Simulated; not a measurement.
**Run report: In₃GaAs₄, band-structure calculation (part 2 of 2)**

In₃GaAs₄ (8 atoms in the cell); DFT, HSE06, plane waves, PAW, no spin polarisation; cutoff 420 eV, 4×4×4 k-mesh, Fermi–Dirac smearing of 0.02 eV. The structure was built on a prototype by a generator; it need not be a known phase. The geometry comes from this level: r2SCAN.

Geometry of the input (Å; fractional positions):
```
5.9982  0.0000  0.0000
0.0000  5.9982  0.0000
0.0000  0.0000  5.9982
Ga 0.0000  0.0000  0.0000
As 0.2396  0.2396  0.2396
In 0.5000  0.5000  0.0000
As 0.7604  0.7604  0.2396
In 0.5000  0.0000  0.5000
As 0.7604  0.2396  0.7604
In 0.0000  0.5000  0.5000
As 0.2396  0.7604  0.7604
```

```
hybrid outer 3: dexx = +2.133e-9 eV, tail = 4.61e-10 eV, Δε = 6.48e-5 eV (about 7.66e-6 eV left of the loop's levels), ΔF = 1.08e-5 eV/Å (tail 3.77e-5)
NSCF: frozen V_eff on 4 k-points
hybrid SCF converged: 3 outer / 19 inner (+9 warm-up), last move |dexx| = 2.13e-9 eV, tail = 4.61e-10 eV
Stability not checked: this state was not tested for a lower state beside it, because the functional holds exact exchange (a hybrid, or Hartree-Fock), whose exchange loop this test does not read (fock_operator; see scf.lower_state_search)
Free energy (F): -40020.475412 eV
Frozen-core exchange: fock
Harris-Foulkes:  -40020.475412 eV  (|F-HF|=1.46e-10)
Internal energy: -40020.475412 eV  (E = F + TS)
E sigma→0 (E₀):  -40020.475412 eV
Entropy (-TS):   -0.000000 eV (-0.000 meV/atom)
Fermi energy:    7.491071 eV
--- Per-component energies (eV) ---
  E_band       = -1552.010562
  E_kinetic    = 1254.001934
  E_local      = -13940.571150  (includes V_loc(G=0)·N_el)
  E_nonlocal   = -1155.413030
  E_hartree    = 6825.104902
  E_xc         = -822.468428
  E_vxc        = -537.026041  (∫ρ·V_xc dr)
  E_exx        = -389.852052  (= α·E_x^exact, valence–valence)
  E_paw        = -21632.753060  (= ΣΔE_a)
  E_vpaw       = -43.507396  (= ΣTr[D̂ρ^β])
  E_aug_tail   = 0.000015  (compensation charges beyond the density's cutoff)
  E_ewald      = -10157.129502
  E_core_change = -1.395043  (= ΣΔE_core)
  E_smearing   = -0.000000  (= −TS)
  E_closure    = 0.000001  (closes the sum)
  Σ components = -40020.475412   (vs F -40020.475412, Δ=7.28e-12)
--- Forces (eV/Å), atoms counted from 1 ---
  atom   1  Ga    -0.00000000     0.00000000    -0.00000000
  atom   2  As     0.03052338     0.03052338     0.03052338
  atom   3  In    -0.00000000     0.00000000     0.00000000
  atom   4  As    -0.03052338    -0.03052338     0.03052338
  atom   5  In    -0.00000000    -0.00000000     0.00000000
  atom   6  As    -0.03052338     0.03052338    -0.03052338
  atom   7  In    -0.00000000    -0.00000000     0.00000000
  atom   8  As     0.03052338    -0.03052338    -0.03052338
  max |Σ_I F_I| component: 2.08e-16 eV/Å
--- Stress (GPa, compression-positive) ---
        0.078334      -0.000000       0.000000
        0.000000       0.078334      -0.000000
        0.000000      -0.000000       0.078334
  P = ⅓ Tr σ = 0.0783 GPa (0.783 kbar)
--- Band table (eV; the first three rows and the last of 10) ---
  k-point 0: bands = ["-31.1976", "-31.1967", "-31.1967", "-31.1967", "-31.1927", "-31.1927", "-31.1923", "-31.1923", "-31.1923", "-31.1918", "-31.1918", "-31.1918", "-31.1831", "-31.1831", "-31.1831", "-31.1831", "-31.1831", "-31.1826", "-31.1826", "-31.1826", "-10.2374", "-10.2374", "-10.2374", "-10.1705", "-10.1705", "-9.0090", "-9.0090", "-9.0090", "-8.8643", "-8.8643", "-8.8643", "-8.8179", "-8.8151", "-8.8151", "-8.8151", "-8.7776", "-8.7776", "-8.7675", "-8.7675", "-8.7302", "-5.8569", "-3.6068", "-3.6068", "-3.6068", "0.2316", "1.0249", "1.0249", "4.5842", "4.5842", "4.5842", "4.7986", "4.7986", "4.7986", "7.2266", "7.2266", "7.2266", "7.7335", "9.3856", "9.3856", "9.3856", "9.7497", "9.7497"]
  k-point 1: bands = ["-31.1975", "-31.1968", "-31.1967", "-31.1967", "-31.1927", "-31.1926", "-31.1923", "-31.1923", "-31.1923", "-31.1920", "-31.1919", "-31.1919", "-31.1832", "-31.1830", "-31.1830", "-31.1830", "-31.1830", "-31.1827", "-31.1827", "-31.1827", "-10.2374", "-10.2372", "-10.2372", "-10.1704", "-10.1703", "-9.0008", "-9.0008", "-8.9991", "-8.8810", "-8.8630", "-8.8630", "-8.8285", "-8.8285", "-8.8161", "-8.8113", "-8.7790", "-8.7730", "-8.7703", "-8.7653", "-8.7353", "-5.6282", "-4.1059", "-3.5813", "-3.5813", "0.4593", "1.1303", "1.6472", "4.2428", "4.3462", "4.3462", "4.3565", "4.9763", "4.9763", "5.3298", "6.6919", "6.6919", "9.5052", "9.5726", "10.2192", "10.3440", "10.3440", "10.7591"]
  k-point 2: bands = ["-31.1973", "-31.1969", "-31.1967", "-31.1967", "-31.1926", "-31.1925", "-31.1924", "-31.1922", "-31.1922", "-31.1921", "-31.1919", "-31.1919", "-31.1832", "-31.1830", "-31.1830", "-31.1830", "-31.1829", "-31.1828", "-31.1827", "-31.1827", "-10.2374", "-10.2370", "-10.2370", "-10.1704", "-10.1701", "-8.9915", "-8.9915", "-8.9857", "-8.9007", "-8.8551", "-8.8551", "-8.8495", "-8.8495", "-8.8169", "-8.8012", "-8.7856", "-8.7717", "-8.7707", "-8.7575", "-8.7439", "-5.0869", "-4.8671", "-3.5555", "-3.5555", "0.5930", "1.2538", "3.2074", "3.2891", "3.9593", "4.0517", "4.0921", "4.0921", "5.5428", "5.5428", "5.8740", "5.8740", "10.0475", "10.0685", "10.6685", "10.9678", "12.2597", "12.2597"]
  k-point 9: bands = ["-31.1972", "-31.1968", "-31.1968", "-31.1968", "-31.1924", "-31.1924", "-31.1924", "-31.1924", "-31.1924", "-31.1920", "-31.1920", "-31.1920", "-31.1830", "-31.1830", "-31.1830", "-31.1829", "-31.1829", "-31.1829", "-31.1828", "-31.1828", "-10.2376", "-10.2376", "-10.2376", "-10.1700", "-10.1700", "-9.0149", "-8.9531", "-8.9531", "-8.9531", "-8.8635", "-8.8635", "-8.8635", "-8.8496", "-8.8496", "-8.7827", "-8.7827", "-8.7827", "-8.7468", "-8.7468", "-8.7468", "-4.3251", "-4.2109", "-4.2109", "-4.2109", "0.6004", "0.9689", "0.9689", "0.9689", "5.9027", "5.9027", "5.9027", "6.2637", "6.2637", "6.2637", "6.3866", "6.3866", "8.4293", "8.9279", "8.9279", "8.9279", "12.4749", "12.4749"]
```

### File bands.tsv
```
# k_distance	band_0	band_1	band_2	band_3	band_4	band_5	band_6	band_7	band_8	band_9	band_10	band_11	band_12	band_13	band_14	band_15	band_16	band_17	band_18	band_19	band_20	band_21	band_22	band_23	band_24	band_25	band_26	band_27	band_28	band_29	band_30	band_31	band_32	band_33	band_34	band_35	band_36	band_37	band_38	band_39	band_40	band_41	band_42	band_43	band_44	band_45	band_46	band_47	band_48	band_49	band_50	band_51	band_52	band_53	band_54	band_55	band_56	band_57	band_58	band_59	band_60	band_61
# fermi_ev = 7.491071
# lock_threshold_ev = 1e-6
# [0, 0, 0] at k_distance = 0.000000
# [0, 0.5, 0] at k_distance = 0.523753
# [0.5, 0.5, 0] at k_distance = 1.047506
# [0.5, 0.5, 0.5] at k_distance = 1.571259
# levels_relative_to = fermi_ev
# free_energy_ev = -40020.475412
# largest_residual_norms_ev = 1.977e-4 1.688e-4 2.021e-4 2.335e-4 1.923e-4 1.947e-4 1.817e-4 1.847e-4 2.000e-4 2.247e-4 2.305e-4 2.314e-4 1.954e-4 2.441e-4 2.084e-4 2.100e-4 2.144e-4 2.622e-4 2.637e-4 2.637e-4 8.620e-4 8.963e-4 9.931e-4 1.330e-3 1.482e-3 3.000e-4 2.586e-4 2.273e-4 2.891e-4 3.254e-4 3.279e-4 3.359e-4 2.971e-4 3.009e-4 3.125e-4 3.459e-4 3.658e-4 3.583e-4 4.272e-4 3.808e-4 2.300e-4 2.705e-4 2.778e-4 2.789e-4 5.501e-4 3.431e-4 4.874e-4 8.308e-4 1.031e-3 8.518e-4 8.591e-4 8.614e-4 8.653e-4 9.071e-4 5.133e-4 8.320e-4 6.042e-4 6.437e-4 7.079e-4 9.516e-4 8.654e-4 9.798e-4
0.000000	-38.688651	-38.687752	-38.687752	-38.687752	-38.683776	-38.683776	-38.683365	-38.683365	-38.683365	-38.682918	-38.682918	-38.682918	-38.674157	-38.674157	-38.674130	-38.674130	-38.674130	-38.673699	-38.673699	-38.673699	-17.728504	-17.728504	-17.728504	-17.661576	-17.661576	-16.500115	-16.500115	-16.500115	-16.355420	-16.355420	-16.355420	-16.308990	-16.306150	-16.306150	-16.306150	-16.268683	-16.268683	-16.258553	-16.258553	-16.221268	-13.347976	-11.097916	-11.097916	-11.097916	-7.259492	-6.466126	-6.466126	-2.906896	-2.906896	-2.906896	-2.692514	-2.692514	-2.692514	-0.264433	-0.264433	-0.264433	0.242460	1.894504	1.894504	1.894504	2.258603	2.258603
0.523753	-38.688393	-38.688005	-38.687745	-38.687745	-38.683686	-38.683523	-38.683473	-38.683320	-38.683320	-38.683168	-38.682979	-38.682979	-38.674278	-38.674036	-38.674026	-38.674026	-38.673943	-38.673918	-38.673809	-38.673809	-17.728467	-17.728032	-17.728032	-17.661455	-17.661156	-16.482604	-16.482604	-16.476773	-16.391811	-16.346208	-16.346208	-16.340614	-16.340614	-16.307988	-16.292260	-16.276653	-16.262791	-16.261740	-16.248588	-16.234934	-12.577955	-12.358131	-11.046522	-11.046522	-6.898101	-6.237281	-4.283711	-4.201997	-3.531761	-3.439322	-3.399014	-3.399014	-1.948294	-1.948294	-1.617021	-1.617021	2.556457	2.577384	3.177413	3.476693	4.768608	4.768608
1.047506	-38.688264	-38.687884	-38.687860	-38.687860	-38.683504	-38.683504	-38.683422	-38.683381	-38.683381	-38.683104	-38.683104	-38.683042	-38.674097	-38.674097	-38.674039	-38.673959	-38.673959	-38.673918	-38.673882	-38.673864	-17.728758	-17.727948	-17.727948	-17.661342	-17.660898	-16.494836	-16.443793	-16.442512	-16.442512	-16.348403	-16.348403	-16.344098	-16.342337	-16.340755	-16.275944	-16.275044	-16.275044	-16.246524	-16.244184	-16.244184	-12.004848	-11.790831	-11.790831	-11.700174	-6.094673	-5.675489	-5.541617	-5.541617	-3.427891	-3.427891	-3.271664	-3.189537	-1.530370	-1.530370	-1.402736	-1.064804	2.778209	2.805695	3.337758	3.337758	5.284499	5.481089
1.571259	-38.688284	-38.687858	-38.687858	-38.687858	-38.683491	-38.683491	-38.683444	-38.683444	-38.683444	-38.683045	-38.683045	-38.683045	-38.674087	-38.674087	-38.674087	-38.673969	-38.673969	-38.673969	-38.673833	-38.673833	-17.728646	-17.728646	-17.728646	-17.661073	-17.661073	-16.505993	-16.444169	-16.444169	-16.444169	-16.354600	-16.354600	-16.354600	-16.340711	-16.340711	-16.273775	-16.273775	-16.273775	-16.237852	-16.237852	-16.237852	-11.816131	-11.701962	-11.701962	-11.701962	-6.890706	-6.522177	-6.522177	-6.522177	-1.588365	-1.588365	-1.588365	-1.227352	-1.227352	-1.227352	-1.104445	-1.104445	0.938192	1.436802	1.436802	1.436802	4.983857	4.983857
```

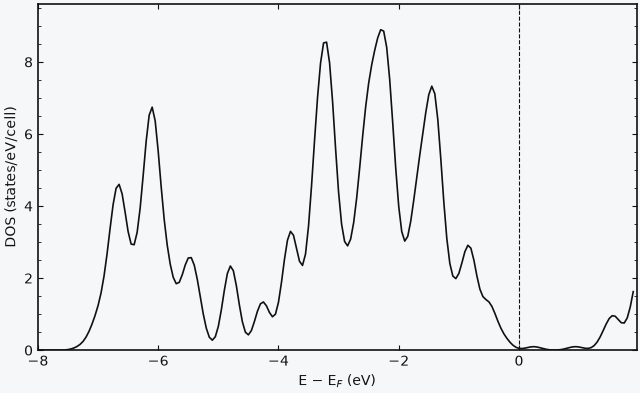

**Figure 1.** Density of states (the curve is built from the levels of the k mesh with Gaussians 0.3 eV wide, which also blur the band edges), with energies from the Fermi level. The curves stop near 1.9 eV above the Fermi level, where the computed bands end. Small ripples come from the finite k-point mesh.

### Summary

| quantity | value |
| --- | --- |
| outcome | converged |
| space group (tolerance 0.01 Å) | P-43m (215) |
| electrons treated | 112 |
| free energy | −40020.4754 eV |
| Fermi energy | 7.491 eV |
| band gap | 0.51 eV |
| pressure | 0.08 GPa |
| largest force (length of the vector) | 0.053 eV/Å |
| hardware | 4 threads of Arm Neoverse V2, 24 GiB of memory available, shared host |
| wall time | 2.9 min (CPU time 11 min) |
| peak memory | 4.9 GiB |

Warnings of the run: the exchange loop's threshold is looser than advised for the stress; the SCF threshold is looser than advised for the printed stress.
